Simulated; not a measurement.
Single-point calculation, with input and output: Sr8Ti8O23 (charge +2) (part 2 of 2)

Continued. System: Sr8Ti8O23 (defect cell, 39 atoms in the cell, total charge +2). Method: DFT, HSE06, PAW, plane waves; cutoff 420 eV, 1×1×1 k-mesh, Fermi–Dirac smearing of 0.01 eV.

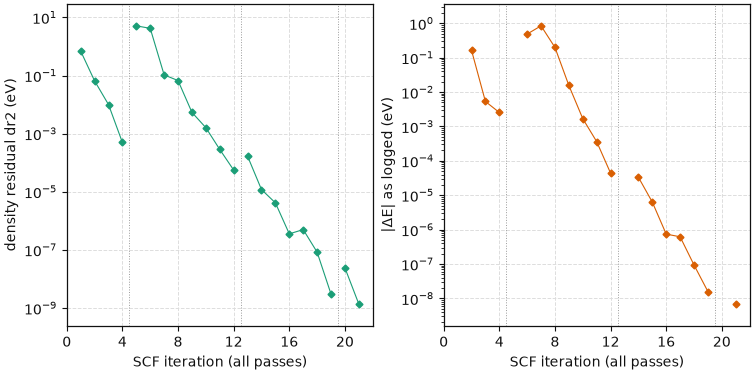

Fig. 1: Convergence of the self-consistent field: density residual dr2 and size of the energy change against the SCF iteration. The run starts with a semilocal functional; after that each stretch between dotted lines is one SCF of the hybrid functional between two exact rebuilds of the exchange operator by the outer loop. Early passes are stopped at a loose threshold. The passes take 4, 8, 7 and 2 iterations.

```
hybrid outer 3: dexx = +3.523e-9 eV, tail = 3.25e-9 eV, Δε = 7.42e-5 eV (about 1.84e-5 eV left of the loop's levels), ΔF = 1.72e-4 eV/Å (tail 1.89e-4)
NSCF: frozen V_eff on 1 k-points
hybrid SCF converged: 3 outer / 17 inner (+4 warm-up), last move |dexx| = 3.52e-9 eV, tail = 3.25e-9 eV
Stability not checked: this state was not tested for a lower state beside it, because the functional holds exact exchange (a hybrid, or Hartree-Fock), whose exchange loop this test does not read (fock_operator; see scf.lower_state_search)
Free energy (F): -61504.042682 eV
Harris-Foulkes:  -61504.042682 eV  (|F-HF|=7.13e-10)
Internal energy: -61504.042682 eV  (E = F + TS)
E sigma→0 (E₀):  -61504.042682 eV
Fermi energy:    10.788692 eV
--- Per-component energies (eV) ---
  E_band       = -2346.816319
  E_kinetic    = 8199.920726
  E_local      = -19087.821921  (includes V_loc(G=0)·N_el)
  E_nonlocal   = 2676.652404
  E_hartree    = 6710.357228
  E_xc         = -3112.666943
  E_vxc        = -3556.108759  (∫ρ·V_xc dr)
  E_exx        = -951.077659  (= α·E_x^exact, valence–valence)
  E_paw        = -33375.796343  (= ΣΔE_a)
  E_vpaw       = -2098.074989  (= ΣTr[D̂ρ^β])
  E_aug_tail   = 0.057354  (compensation charges beyond the density's cutoff)
  E_ewald      = -22558.702725
  E_core_change = -4.964803  (= ΣΔE_core)
  E_smearing   = -0.000000  (= −TS)
  E_closure    = 0.000001  (closes the sum)
  E_deformation_potential = 41.227651  (in the stress; not in F)
  Σ components = -61504.042682   (vs F -61504.042682, Δ=0.00e0)
--- Forces (eV/Å), atoms counted from 1 ---
  atom   1  Sr     0.01839668     0.01325517     0.02143094
  atom   2  Sr     0.00688809     0.00664444     0.01745361
  atom   3  Sr     0.01254712    -0.00957376     0.00613048
  atom   4  Sr     0.00396580    -0.01178374    -0.00022814
  atom   5  Sr    -0.01484561     0.01235588     0.01159321
  atom   6  Sr    -0.00998544     0.00325044     0.00368708
  atom   7  Sr    -0.01708880    -0.01778889    -0.00882405
  atom   8  Sr    -0.00785502    -0.00939612    -0.01496954
  atom   9  Ti    -0.02401141    -0.02245351    -0.18795956
  atom  10  Ti     0.00910089     0.00086584     0.19059163
  atom  11  Ti    -0.02064899     0.02074383     0.04828682
  atom  12  Ti    -0.01028579    -0.01521215    -0.07832975
  atom  13  Ti     0.00378637    -0.01452419     0.03491982
  atom  14  Ti    -0.02275370    -0.00446764    -0.08499996
  atom  15  Ti    -0.03269779    -0.03246405    -0.00289906
  atom  16  Ti    -0.00066839     0.00967857    -0.02255335
  atom  17  O      0.00224262    -0.00745553     0.01417017
  atom  18  O     -0.01230906    -0.00628885     0.05093935
  atom  19  O     -0.00639559    -0.00390104     0.07580316
  atom  20  O     -0.00574340    -0.00893365     0.04542968
  atom  21  O      0.00061807    -0.00915218     0.06320208
  atom  22  O     -0.00758116    -0.00916102     0.01984048
  atom  23  O     -0.00965660    -0.00739414     0.02241524
  atom  24  O      0.17814875    -0.02787117    -0.06691184
  atom  25  O      0.12294209    -0.00118735     0.03208877
  atom  26  O      0.05095516    -0.01688605    -0.01409002
  atom  27  O      0.03386326    -0.00644125    -0.03346784
  atom  28  O     -0.09581323    -0.01787127    -0.05020046
  atom  29  O     -0.13736034     0.00662047     0.03474412
  atom  30  O      0.02947043    -0.01689074    -0.00259696
  atom  31  O      0.00674018     0.00029523    -0.01547393
  atom  32  O     -0.02412676     0.18161373    -0.07363235
  atom  33  O      0.00289737     0.12734493     0.02623159
  atom  34  O     -0.01522111    -0.09989846    -0.06502534
  atom  35  O      0.01204778    -0.12861859     0.03419782
  atom  36  O     -0.01336957     0.05203215    -0.00620969
  atom  37  O      0.00457100     0.03334749    -0.02543673
  atom  38  O     -0.00830937     0.02729779     0.00766775
  atom  39  O     -0.00246538     0.01026174    -0.00703243
  max |Σ_I F_I| component: 1.72e-5 eV/Å
--- Charged-cell corrections in eV (Makov–Payne, q = +2.000 e, ε = 300.000) ---
  F (periodic)     = -61504.042682  (uncorrected; the corrections below are reported, never added to it)
  E_corr1          = +0.034997  (monopole, q²α_M/2εL)
  F Makov-Payne    = -61504.007685  (F + E_corr1; no measured alignment; for a localised charge, not one spread in a band: unchecked)
--- Band table (eV) ---
  k-point 0: bands = ["-51.8168", "-51.8023", "-51.7344", "-51.7322", "-51.7276", "-51.7253", "-51.6198", "-51.6046", "-26.7425", "-26.6471", "-26.4533", "-26.4519", "-26.4396", "-26.4389", "-26.4115", "-26.4066", "-26.3850", "-26.3774", "-26.3764", "-26.3699", "-26.3577", "-26.3541", "-26.3531", "-26.3480", "-26.3449", "-26.3384", "-26.3168", "-26.2748", "-26.2706", "-26.2601", "-26.2563", "-26.2557", "-25.4706", "-25.4503", "-25.4479", "-25.4292", "-25.1662", "-25.1474", "-25.1389", "-25.1258",
      "-10.5559", "-10.1241", "-10.0256", "-9.9955", "-9.8399", "-9.6018", "-9.5606", "-9.4243", "-9.1658", "-9.1045", "-9.0922", "-9.0367", "-9.0243", "-8.9981", "-8.9789", "-8.9636", "-8.9276", "-8.9025", "-8.8890", "-8.8870", "-8.8606", "-8.7928", "-8.7574", "-6.3826", "-6.3544", "-6.2715", "-6.2312", "-6.2238", "-6.1726", "-6.1464", "-6.1341", "-6.1199", "-6.0898", "-6.0185", "-5.9822", "-5.9499", "-5.9383", "-5.9027", "-5.8809", "-5.8546",
      "-5.8381", "-5.7656", "-5.7408", "-5.7254", "-5.6571", "-5.6227", "-5.6063", "3.9244", "4.1927", "4.2119", "4.2537", "4.3047", "4.3777", "4.4009", "4.4694", "4.4761", "4.5938", "4.6244", "4.6585", "4.6909", "4.7070", "4.7673", "4.7917", "4.9745", "5.0993", "5.2101", "5.4086", "5.4322", "5.4593", "5.5177", "5.5346", "5.6588", "5.6932", "5.7410", "5.7516", "5.7916", "5.8074", "5.8117", "5.8822", "5.9362",
      "5.9747", "6.0199", "6.0977", "6.1893", "6.2053", "6.3463", "6.5223", "6.5605", "6.6834", "6.9844", "6.9907", "7.1501", "7.1926", "7.3972", "7.4027", "7.5024", "7.5737", "7.6036", "7.6077", "7.6445", "7.6669", "7.6687", "7.7153", "7.7259", "7.7516", "7.8177", "7.8472", "7.9648", "8.0385", "8.1242", "8.1304", "8.2971", "8.5638", "8.5721", "8.6744", "8.7170", "12.8603", "12.9908", "13.0102", "13.0883",
      "13.1188", "13.1535", "13.1891", "13.7585", "13.8773", "14.1672", "14.2264", "14.2534", "14.2693", "14.3051", "14.3416", "14.3441", "14.3542", "14.3692", "14.4184", "14.7251", "14.7769", "14.7928", "14.9080", "14.9335", "14.9461", "15.4359", "15.6696", "15.6939", "15.7113", "15.7445", "16.0643", "16.4270", "16.5042", "16.7885", "16.8492", "17.0504", "17.4859", "17.4937", "17.5587"]
--- Löwdin populations: 39 sites ---
  site symbol       q [e]
     0     Sr      8.2499
     1     Sr      8.2560
     2     Sr      8.2510
     3     Sr      8.2570
     4     Sr      8.2510
     5     Sr      8.2569
     6     Sr      8.2499
     7     Sr      8.2560
     8     Ti     10.6170
     9     Ti     10.6167
    10     Ti     10.5706
    11     Ti     10.5716
    12     Ti     10.5698
    13     Ti     10.5707
    14     Ti     10.5997
    15     Ti     10.5994
    16      O      6.7548
    17      O      6.9408
    18      O      6.8669
    19      O      6.9427
    20      O      6.8685
    21      O      6.9344
    22      O      6.9379
    23      O      6.9123
    24      O      6.9077
    25      O      6.9238
    26      O      6.9217
    27      O      6.9070
    28      O      6.9169
    29      O      6.9203
    30      O      6.9263
    31      O      6.9119
    32      O      6.9081
    33      O      6.9063
    34      O      6.9161
    35      O      6.9232
    36      O      6.9210
    37      O      6.9207
    38      O      6.9261
  spilling = 0.007504 (of n_electrons = 312.000000)
```

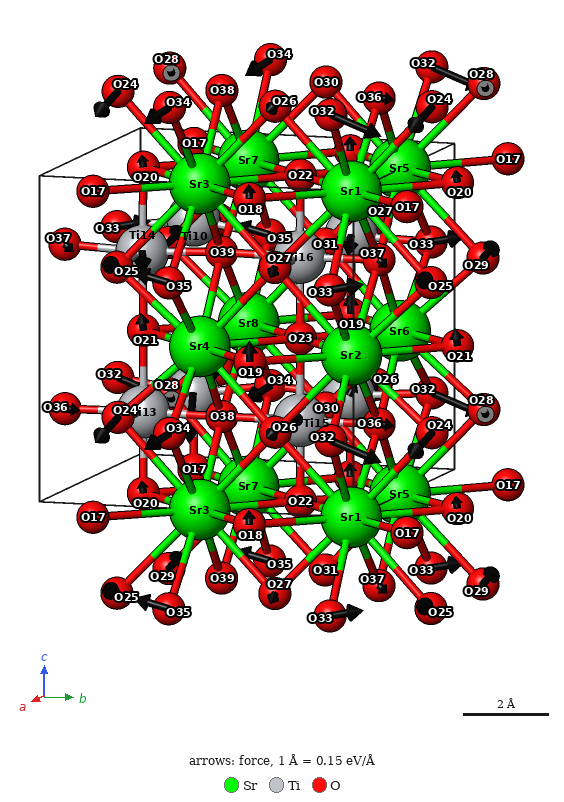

Fig. 2: Forces on the atoms as black arrows (ball-and-stick view of the cell of the calculation, seen slightly off an axis; bonded neighbours outside the cell are drawn too; atoms are numbered from 1 in the order of the input); the smallest are left out. The largest act on O32 (0.20 eV/Å); O24 (0.19 eV/Å); Ti9, Ti10 (0.19 eV/Å); O29 (0.14 eV/Å), among others. 

**Key numbers**

- outcome: converged
- electrons treated: 312
- free energy: −61504.0427 eV
- Fermi energy: 10.789 eV
- largest force (length of the vector): 0.197 eV/Å
- hardware: 1 × NVIDIA GB300 Max-Q, 32 threads of Arm Neoverse-V2, 180 GiB of memory available, shared host
- wall time: 8.6 s (CPU time 25 s)
- peak memory: 2.6 GiB

**Remarks**

The k-point mesh may be coarse for a cell of this size, so the results may not be converged.
